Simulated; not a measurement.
# Pd: a changed input and its effect

System: Pd (1 atom in the cell).
Method of run A: DFT PBE, scalar-relativistic, plane waves, PAW, no spin polarisation.

Text and figures count atoms from 1; the logs count them from 0 in places.

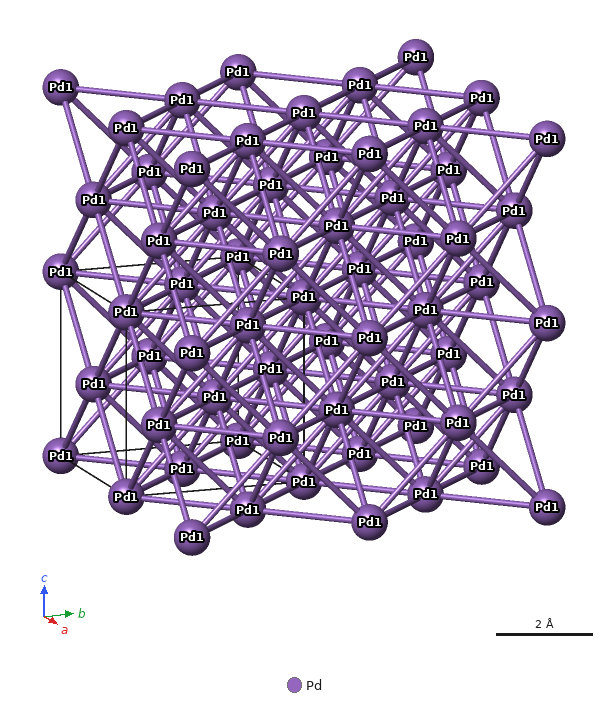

The input geometry (ball-and-stick view of the cell 4 times as large as that of the calculation, set on its symmetry axes, repeated 2 × 2 × 2, seen slightly off an axis; atoms are numbered from 1 in the order of the input). Near neighbours in the crystal (not all of them lie inside the picture): Pd has 12 Pd at 2.80 Å.

## Input file, run A
```yaml
crystal:
  lattice:
    - [0.0, 1.9807844537, 1.9807844537]
    - [1.9807844537, 0.0, 1.9807844537]
    - [1.9807844537, 1.9807844537, 0.0]
  atoms:
    - { symbol: Pd, position: [0.0, 0.0, 0.0] }
basis:
  ecutwfc: 420
  ecutrho_ratio: 4
kpoints:
  mp_grid: { grid: [8, 8, 8] }
hamiltonian:
  xc: pbe
scf:
  occupations: { method: gaussian, width: 0.05 }
output:
  forces: true
  stress: true
  eigenvalues: true
```

Hardware: 8 threads of an x86-64 CPU, shared host.

## Output, shortened to warnings, some set-up lines, iterations and results (run A)
```
Basis set: ecut = 420 eV, 307 PW (Γ), exchange–correlation on 40×40×40 points (8 copies of the dense FFT grid, shifted against one another)
Symmetry: 48 space group operations
k-points: 29 of 512
Initial density: superposition of atomic densities (neutral atoms: chi_scale 0, normalization atom), corrected by the library's trained network
[...]
SCF iter   1: F=—  HF=-6972.831164 eV  |F-HF|=—  |Δ(HF+E_count)|=         —  Δρ=5.60e-3  dr2=4.72e-3  ethr=1.77e-3  ⟨swp⟩=5.3  Hψ=2191  notcnv=0
SCF iter   2: F=—  HF=-6972.830098 eV  |F-HF|=—  |Δ(HF+E_count)|=   1.07e-3  Δρ=1.93e-3  dr2=4.11e-4  ethr=2.62e-5  ⟨swp⟩=1.2  Hψ=626  notcnv=0
SCF iter   3: F=—  HF=-6972.830144 eV  |F-HF|=—  |Δ(HF+E_count)|=   4.60e-5  Δρ=5.54e-4  dr2=2.61e-5  ethr=2.28e-6  ⟨swp⟩=1.5  Hψ=443  notcnv=0
SCF iter   4: F=—  HF=-6972.830165 eV  |F-HF|=—  |Δ(HF+E_count)|=   2.10e-5  Δρ=6.58e-5  dr2=4.25e-7  ethr=1.45e-7  ⟨swp⟩=2.4  Hψ=591  notcnv=0
SCF iter   5: F=-6972.830165 eV  HF=-6972.830165 eV  |F-HF|=1.71e-10  |Δ(HF+E_count)|=   1.00e-7  Δρ=4.11e-6  dr2=6.43e-10  ethr=2.36e-9  ⟨swp⟩=2.9  Hψ=650  notcnv=0
SCF iter   6: F=-6972.830165 eV  HF=-6972.830165 eV  |F-HF|=2.27e-11  |Δ(HF+E_count)|=  4.55e-12  Δρ=5.24e-7  dr2=3.86e-11  ethr=3.57e-12  ⟨swp⟩=1.2  Hψ=1127  notcnv=0
SCF 1 converged in 6 iterations: F = -6972.830165 eV  dr2 = 3.86e-11
SCF converged after 6 iterations
Free energy (F): -6972.830165 eV
Harris-Foulkes:  -6972.830165 eV  (|F-HF|=2.27e-11)
Internal energy: -6972.826537 eV  (E = F + TS)
E sigma→0 (E₀):  -6972.828351 eV
Entropy (-TS):   -0.003628 eV (-3.628 meV/atom)
Fermi energy:    18.545325 eV
--- Per-component energies (eV) ---
  E_band       = -156.836148
  E_kinetic    = 513.083620
  E_local      = -1823.165897  (includes V_loc(G=0)·N_el)
  E_nonlocal   = 217.420500
  E_hartree    = 738.253957
  E_xc         = -168.322757
  E_vxc        = -211.140681  (∫ρ·V_xc dr)
  E_paw        = -3750.331724  (= ΣΔE_a)
  E_vpaw       = -329.541498  (= ΣTr[D̂ρ^β])
  E_aug_tail   = 0.000220  (compensation charges beyond the density's cutoff)
  E_ewald      = -2699.764456
  E_smearing   = -0.003628  (= −TS)
  E_closure    = 0.000000  (closes the sum)
  Σ components = -6972.830165   (vs F -6972.830165, Δ=0.00e0)
--- Forces (eV/Å), atoms counted from 1 ---
  atom   1  Pd    -0.00000000    -0.00000000    -0.00000000
  max |Σ_I F_I| component: 6.16e-33 eV/Å
--- Stress (GPa, compression-positive) ---
       -1.638826       0.000000       0.000000
       -0.000000      -1.638826      -0.000000
       -0.000000       0.000000      -1.638826
  P = ⅓ Tr σ = -1.6388 GPa (-16.388 kbar)
```

For run B the input was changed thus:
```diff
-    - [0.0, 1.9807844537, 1.9807844537]
-    - [1.9807844537, 0.0, 1.9807844537]
-    - [1.9807844537, 1.9807844537, 0.0]
+    - [0.0, 1.945, 1.945]
+    - [1.945, 0.0, 1.945]
+    - [1.945, 1.945, 0.0]
```

What does this change do to the results?

With the same functional and potentials, run B lies 16.1 meV per atom higher. The pressure goes from −1.64 to 8.43 GPa. The volume per atom goes from 15.54 to 14.72 Å³. The cell is scaled evenly with the atoms at fixed fractional positions, so −ΔP/Δ ln V estimates the bulk modulus midway between the two volumes: about 180 GPa. The number of SCF iterations is the same. The plane waves at Γ go from 307 to 283.

## Output, shortened to warnings, some set-up lines, iterations and results (run B)
```
Basis set: ecut = 420 eV, 283 PW (Γ), exchange–correlation on 40×40×40 points (8 copies of the dense FFT grid, shifted against one another)
Symmetry: 48 space group operations
k-points: 29 of 512
Initial density: superposition of atomic densities (neutral atoms: chi_scale 0, normalization atom), corrected by the library's trained network
[...]
SCF iter   1: F=—  HF=-6972.815727 eV  |F-HF|=—  |Δ(HF+E_count)|=         —  Δρ=7.21e-3  dr2=6.83e-3  ethr=1.77e-3  ⟨swp⟩=5.3  Hψ=2167  notcnv=0
SCF iter   2: F=—  HF=-6972.814137 eV  |F-HF|=—  |Δ(HF+E_count)|=   1.59e-3  Δρ=2.67e-3  dr2=7.06e-4  ethr=3.80e-5  ⟨swp⟩=1.3  Hψ=627  notcnv=0
SCF iter   3: F=—  HF=-6972.814096 eV  |F-HF|=—  |Δ(HF+E_count)|=   4.13e-5  Δρ=6.73e-4  dr2=3.60e-5  ethr=3.92e-6  ⟨swp⟩=1.6  Hψ=447  notcnv=0
SCF iter   4: F=—  HF=-6972.814110 eV  |F-HF|=—  |Δ(HF+E_count)|=   1.43e-5  Δρ=7.77e-5  dr2=5.32e-7  ethr=2.00e-7  ⟨swp⟩=2.3  Hψ=593  notcnv=0
SCF iter   5: F=-6972.814110 eV  HF=-6972.814110 eV  |F-HF|=1.12e-10  |Δ(HF+E_count)|=   1.51e-7  Δρ=3.40e-6  dr2=3.78e-10  ethr=2.95e-9  ⟨swp⟩=2.9  Hψ=639  notcnv=0
SCF iter   6: F=-6972.814110 eV  HF=-6972.814110 eV  |F-HF|=1.09e-11  |Δ(HF+E_count)|=  2.13e-10  Δρ=4.91e-7  dr2=2.92e-11  ethr=2.10e-12  ⟨swp⟩=1.0  Hψ=1136  notcnv=0
SCF 1 converged in 6 iterations: F = -6972.814110 eV  dr2 = 2.92e-11
SCF converged after 6 iterations
Free energy (F): -6972.814110 eV
Harris-Foulkes:  -6972.814110 eV  (|F-HF|=1.09e-11)
Internal energy: -6972.810692 eV  (E = F + TS)
E sigma→0 (E₀):  -6972.812401 eV
Entropy (-TS):   -0.003419 eV (-3.419 meV/atom)
Fermi energy:    19.981222 eV
--- Per-component energies (eV) ---
  E_band       = -134.613580
  E_kinetic    = 514.391191
  E_local      = -1746.840284  (includes V_loc(G=0)·N_el)
  E_nonlocal   = 217.314895
  E_hartree    = 711.051596
  E_xc         = -168.922218
  E_vxc        = -211.967059  (∫ρ·V_xc dr)
  E_paw        = -3750.370907  (= ΣΔE_a)
  E_vpaw       = -329.615474  (= ΣTr[D̂ρ^β])
  E_aug_tail   = 0.000234  (compensation charges beyond the density's cutoff)
  E_ewald      = -2749.435200
  E_smearing   = -0.003419  (= −TS)
  E_closure    = -0.000000  (closes the sum)
  Σ components = -6972.814110   (vs F -6972.814110, Δ=0.00e0)
--- Forces (eV/Å), atoms counted from 1 ---
  atom   1  Pd    -0.00000000    -0.00000000     0.00000000
  max |Σ_I F_I| component: 2.98e-32 eV/Å
--- Stress (GPa, compression-positive) ---
        8.432435      -0.000000      -0.000000
       -0.000000       8.432435      -0.000000
        0.000000      -0.000000       8.432435
  P = ⅓ Tr σ = 8.4324 GPa (84.324 kbar)
```

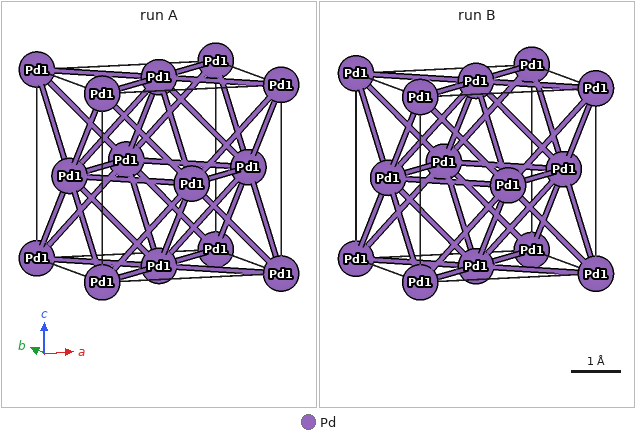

The two input geometries at one scale (ball-and-stick view of the cell 4 times as large as that of the calculation, set on its symmetry axes, seen slightly off an axis). No atom moves by more than 0.005 Å relative to the cell. Cell: a = b = c 3.962 → 3.890 Å (−1.8 %). Volume −5.3 %. Among the contacts that change: Pd1–Pd1 2.801 → 2.751 Å.

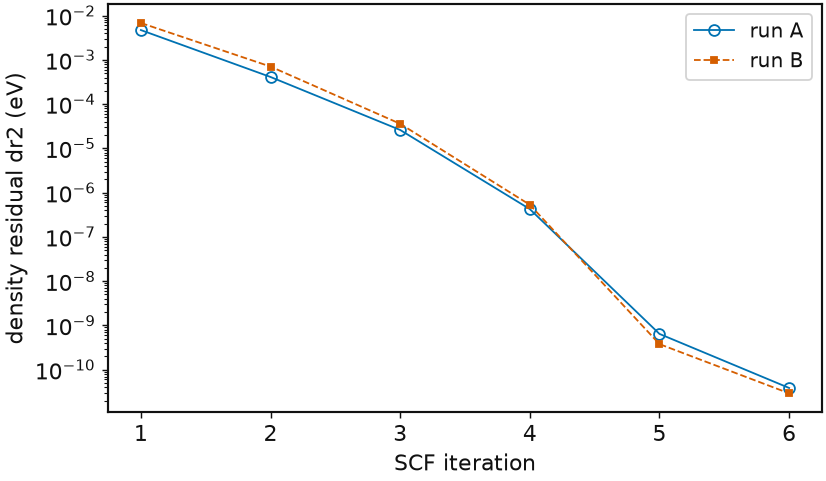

Convergence of the two runs: density residual dr2 against the SCF iteration. Run A takes 6 iterations in all, and run B takes 6.

## The two runs side by side

```tsv
quantity	run A	run B
outcome	converged	converged
free energy per atom (eV)	−6972.8302	−6972.8141
energy per atom, smearing taken to zero (eV)	−6972.8284	−6972.8124
gap on the mesh (eV)	0.00	0.00
pressure (GPa)	−1.64	8.43
volume per atom (Å³)	15.54	14.72
largest force (eV/Å)	0.000	0.000
SCF iterations	6	6
irreducible k-points	29	29
plane waves at Γ	307	283
```

For run B: The cell is under a pressure of 8.4 GPa at this level, so it is not at its volume of zero pressure.

Cost: two timed runs behind this (PBE single point) took 0.18 s of wall time each, on 4 threads (processor not recorded). The program was a development build.
